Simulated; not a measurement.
Mn$_{2}$AlCu$_{3}$

Input file:

```
crystal:
  lattice:
    - [3.4194725697, -4.6904110286, 0.0]
    - [3.4194725697, 4.6904110286, 0.0]
    - [0.0, 0.0, 4.633755841]
  atoms:
    - { symbol: Mn, position: [0.0, 0.5, 0.5], spin: 4.38 }
    - { symbol: Mn, position: [0.5, 0.0, 0.5], spin: 4.38 }
    - { symbol: Al, position: [0.5, 0.5, 0.5] }
    - { symbol: Cu, position: [0.8374553549, 0.8374553549, 0.5] }
    - { symbol: Cu, position: [0.1625446451, 0.1625446451, 0.5] }
    - { symbol: Cu, position: [0.5, 0.5, 0.0] }
basis:
  ecutwfc: 420
kpoints:
  mp_grid: { grid: [8, 8, 8] }
hamiltonian:
  xc: pbe
scf:
  occupations: { method: gaussian, width: 0.1 }
output:
  forces: true
  stress: true
  eigenvalues: true
  populations: true
  write_density: true
  write_potential: true
  elf: true
  volumetric_format: npy
magnetization:
  spin_polarized: true
relax:
  adjacent_minimum: "off"
  f_tol: 0.01
  max_steps: 80
  cell: { stress_tol: 0.05 }
```

Command:

```sh
dft run input.yaml --threads 4 --pin off --max-ram 8192MiB --backend cpu --events-out ev --progress --plain --runs-dir out
```

Below, planes, directions and counts refer to the conventional cell (a = 6.84 Å, b = 9.29 Å, c = 4.67 Å, α = 90.00°, β = 90.00°, γ = 90.00°).

The fields are those of the run's last geometry, not of the input's.

Space group Cmmm; a structure generated by program, which may or may not match a known phase; spin-polarised.

Level of theory: DFT PBE, scalar-relativistic, plane waves, PAW.

In a PAW calculation such maps are meaningful between the atoms, not at the nuclei.

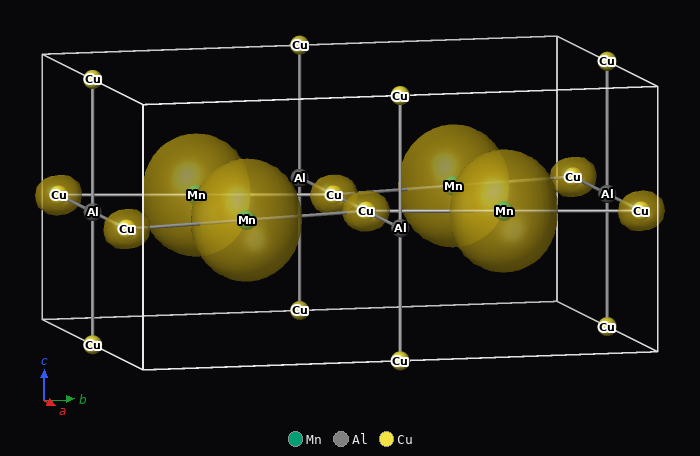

Figure 1. Isosurface of the spin density (up minus down) at +0.15 e/Å³ (yellow), seen slightly off an axis. Sticks mark near contacts.

### Where is the spin, and how is it ordered?

The largest spin moments sit on Mn: +3.9 μB (×4) in one cell of 12 atoms, with smaller moments on Al (up to −0.06 μB) and Cu (up to +0.10 μB): parallel main moments (a ferromagnetic arrangement) in this solution. The cell of the calculation (6 atoms) carries 8.7 μB of net spin moment.

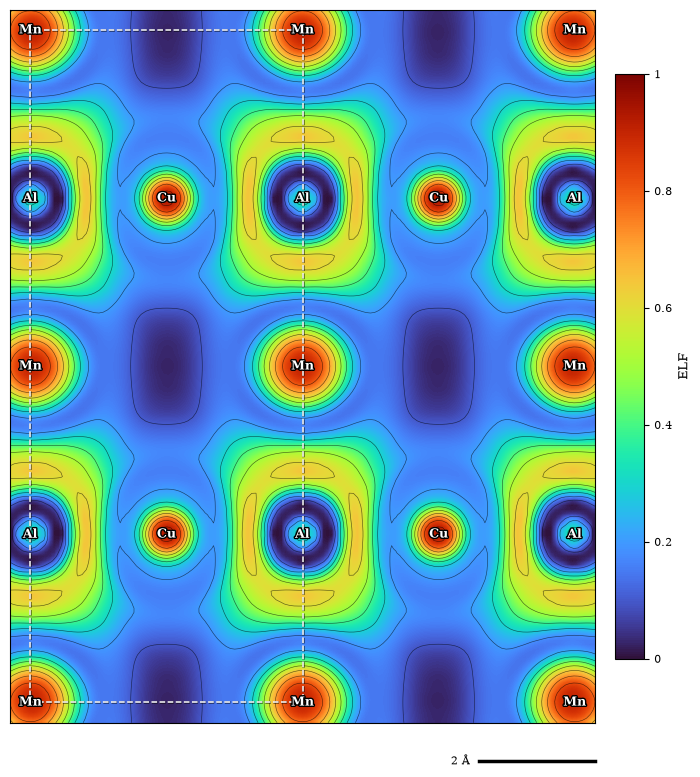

Figure 2. Electron localisation function on the (11̄0) plane of the conventional cell.

### Read the bonding off the picture.

The section cuts through Mn, Al and Cu sites.
Al–Cu (2.34 Å): the ELF peaks at about 0.65 between the atoms.
The features right at Mn and Cu lie inside the PAW spheres, where the map follows smoothed inner orbitals and isn't to be read closely.

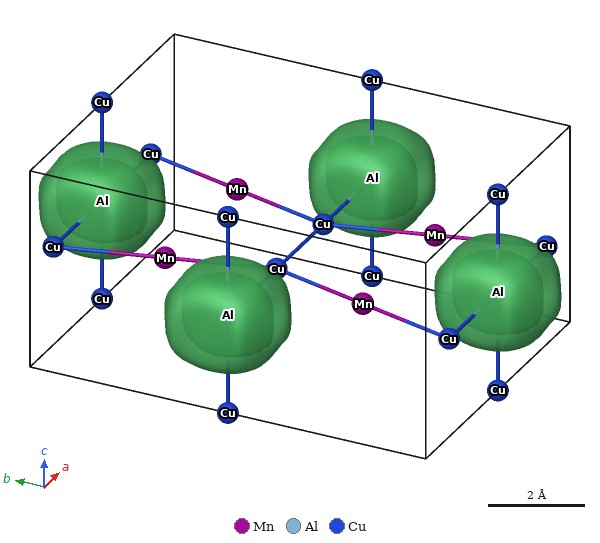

Figure 3. Isosurface of the ELF at 0.55 (green), seen at an oblique angle. Only the valence region is drawn (cores and ρ < 0.01 e/Å³ removed). Sticks mark near contacts.

### Identify the bonds, lone pairs and shells in this picture.

The surface consists of two regions wrapped around Al (the valence shell of each), counted in one cell of 12 atoms. Regions shared between cells count once. Profiles from the grid: Cu–Cu (2.22 Å): the ELF is about 0.20 at the midpoint (no localised pair shows between them). Al–Cu (2.31 Å): the ELF peaks at about 0.60 between the atoms.

### Does the calculation make it a metal, or give it a gap?

It is gapless in this calculation (a metal or semimetal).

The PBE cell relaxation behind this (6 atoms in its input) needed 3.8 min of wall time on 4 threads of Intel Xeon at 2.7 GHz, with a peak memory of 1.5 GiB. The host was shared, so the time is rough. The program was a development build.
